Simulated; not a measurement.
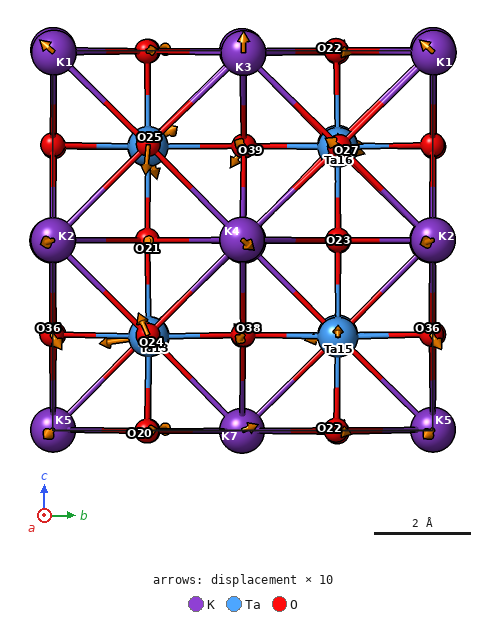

A relaxation of a defect cell of composition K8Ta8O23 (cell charge −1). The starting structure is drawn; orange arrows show the displacements, 10 times their true length.

A ball-and-stick model of the cell of the calculation, seen along the a axis.

Method: DFT, PBEsol, PAW, plane waves. Settings: plane-wave cutoff 420 eV; k-point mesh 1 × 1 × 1; mesh shifted by (0.25, 0.25, 0.25); collinear spin; atoms relaxed in a fixed cell; force threshold 0.03 eV/Å; at most 80 steps.

**Describe the change and its energy.**

The atom that moves furthest is a Ta atom (0.12 Å roughly along [−1 −2 0]). By element the largest moves are Ta 0.12 Å, O 0.10 Å, K 0.05 Å. The cell doesn't change. Near-neighbour distances that change, for instance: K–Ta 3.427 → 3.576 Å, K–O 2.810 → 2.948 Å, K–Ta 3.445 → 3.575 Å, K–O 2.836 → 2.732 Å. Bond angles that change, for instance: O–Ta–O 88.9° → 97.4°, Ta–O–Ta 179.2° → 172.4°, O–Ta–O 90.5° → 96.2°. The energy falls by 0.360 eV per cell of the calculation in 9 accepted moves (10 points after the start). The largest force component goes from 0.94 to 0.016 eV/Å. The line search rejected the trial step at point 6 of the run, counted from 0.

Limits of the set-up: the periodic images lie only 8.0 Å apart, so the values are limited by the cell's size; the cell is charged, on a uniform background, and energies carry no finite-size correction.

Timing: a run of the PBEsol relaxation behind this (39 atoms in its input) took 8.9 s of wall time on one NVIDIA GB200 GPU, with 8 threads of Arm Neoverse V2. Launch command: `dft run in.yaml --threads 8 --pin off --max-ram 118750MiB --runs-dir r --events-out ev --progress --plain --backend cuda --devices 0, --max-vram 170GiB`. The host was shared, and the program was a development build.
